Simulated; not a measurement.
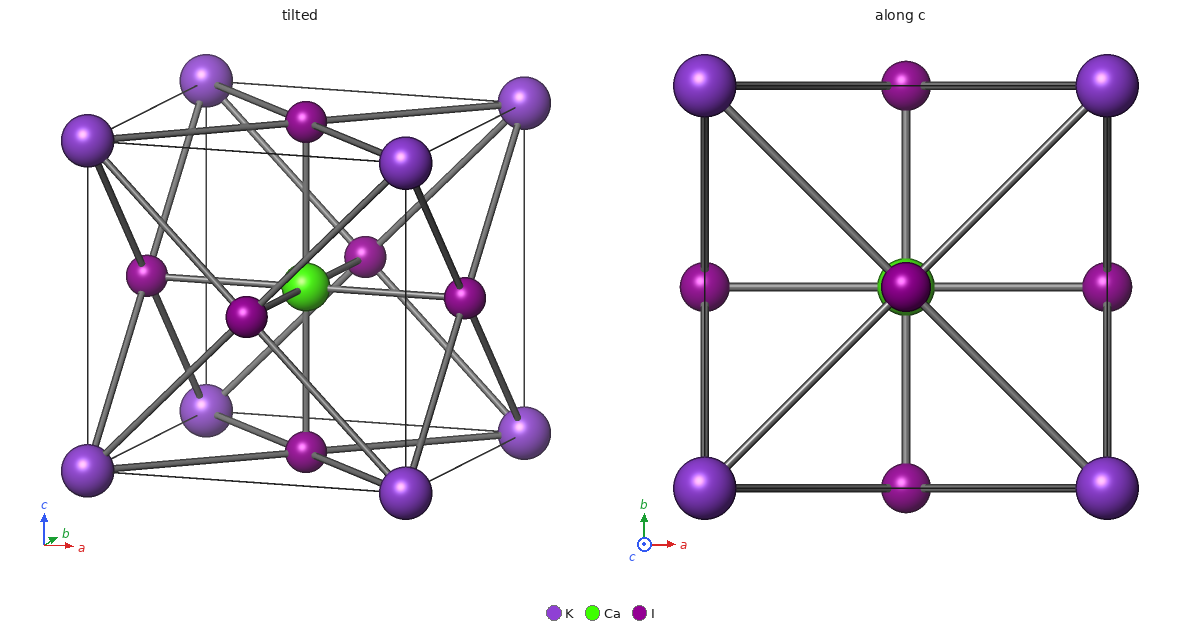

Crystal structure, ball-and-stick style, seen slightly off an axis and along the c axis. The lines enclose the unit cell; boundary atoms appear with their images.

KCaI$_{3}$, a = 6.141 Å, b = 6.141 Å, c = 6.080 Å, α = 90.00°, β = 90.00°, γ = 90.00°. Strictly the space group is P4/mmm (No. 123, within 0.01 Å). It is a distorted form of a primitive cubic structure, space group Pm-3m (No. 221) within 0.25 Å: cubic perovskite. Source of the structure: a structure type filled with these elements by a generator (whether the compound takes this form wasn't checked). The cell was then strained or its atoms displaced on purpose. An electronic-structure calculation with the program was run on it.

This one geometry was computed with an electronic-structure code (DFT, plane waves, PAW) at three levels of theory: r2SCAN, PBE and HSE06. It was relaxed with r2SCAN and then strained.

Question: How does the band gap change with the level of theory?

Answer: PBE: a gap of 3.27 eV, indirect; r2SCAN: a gap of 3.89 eV, indirect; HSE06: a gap of 4.20 eV, indirect.

Question: Collect the results in a table.

Answer:
| level | cutoff (eV) | k-mesh of the run's cell | gap (eV) | pressure (GPa) |
| --- | --- | --- | --- | --- |
| r2SCAN | 500 | 4×4×4 | 3.89 | 0.2 |
| PBE | 420 | 4×4×4 | 3.27 | 0.4 |
| HSE06 | 420 | 2×2×2 | 4.20 | 0.4 |

Gaps are taken on the k-mesh, the band path or extra points of each run.

Wall times with 5 atoms in the input: PBE single point, 5 s; r2SCAN single point, 8.3 s; HSE06 single point, 38 s. They ran on 2 threads of Intel Xeon Platinum 8488C (Sapphire Rapids). Launch command: `dft run input.yaml --threads 2 --pin off --max-ram 2211MiB --backend cpu --events-out ev --progress --plain --runs-dir out`. The times give a sense of scale, and aren't a controlled comparison. The hosts were shared, and the program was a development build.
